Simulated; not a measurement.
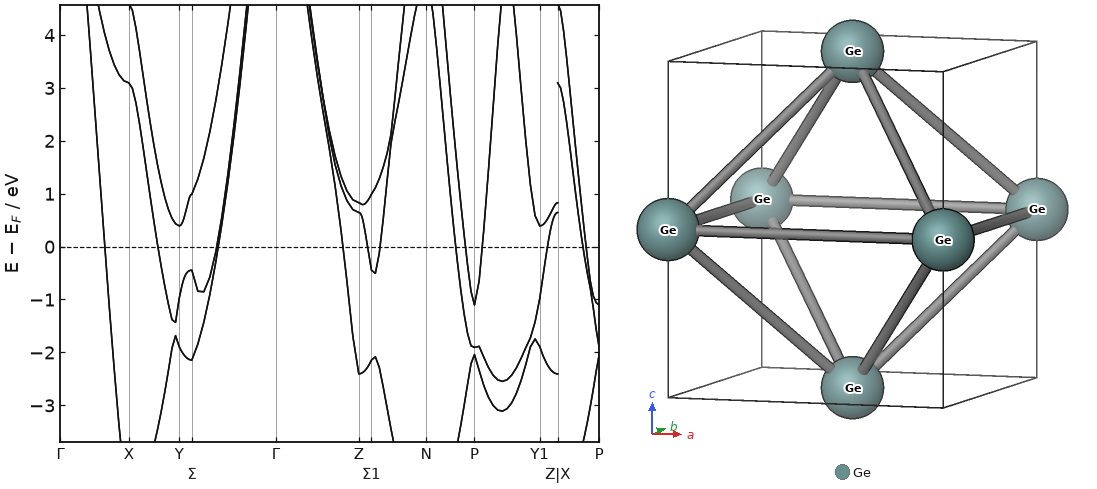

Band structure, beside the structure. Energies are counted from the Fermi level.

Calculation on Ge, space group I4/mmm (No. 139), 1 atom in the primitive cell; a = 3.217 Å, c = 3.746 Å (tetragonal axes).

Method: LDA, built-in PAW, spin-orbit coupling, no magnetisation, 9×9×9 k mesh, 420 eV cutoff, Fermi-Dirac smearing of 0.05 eV.

Question: Metal, semiconductor or insulator?

Answer: A metal: 6 spinor bands cross the Fermi level along this path (the two partners of a degenerate pair count as two).

Question: On which lines of the path do bands cross the Fermi level?

Answer: Bands cross the Fermi level on Γ–X, X–Y, Σ–Γ, Γ–Z, Z–Σ1, Σ1–N, N–P, P–Y1, Y1–Z and X–P, and not on Y–Σ.

The PAW data sets were made with another functional. The k mesh is thin for a metal, so its Fermi level is uncertain. The cell is at −5 GPa in this functional. The cell was built by a generator and needn't be a form met in nature. In reduced coordinates of the cell that was run, X is (0, 0, 0.5), Y is (−0.369, 0.369, 0.5), Σ is (−0.434, 0.434, 0.434), Z is (0.5, 0.5, −0.5), Σ1 is (0.434, 0.566, −0.434), N is (0, 0.5, 0), P is (0.25, 0.25, 0.25) and Y1 is (0.5, 0.5, −0.369).

Time and hardware: the LDA band structure with spin-orbit coupling behind this took 4.9 s (wall time) on 2 threads of Arm Neoverse V2, with a peak memory of 0.37 GiB. The command was `dft run input.yaml --threads 2 --pin off --max-ram 5632MiB --backend cpu --events-out ev --progress --plain --runs-dir out`. The host was shared with other jobs. The program was a development build.
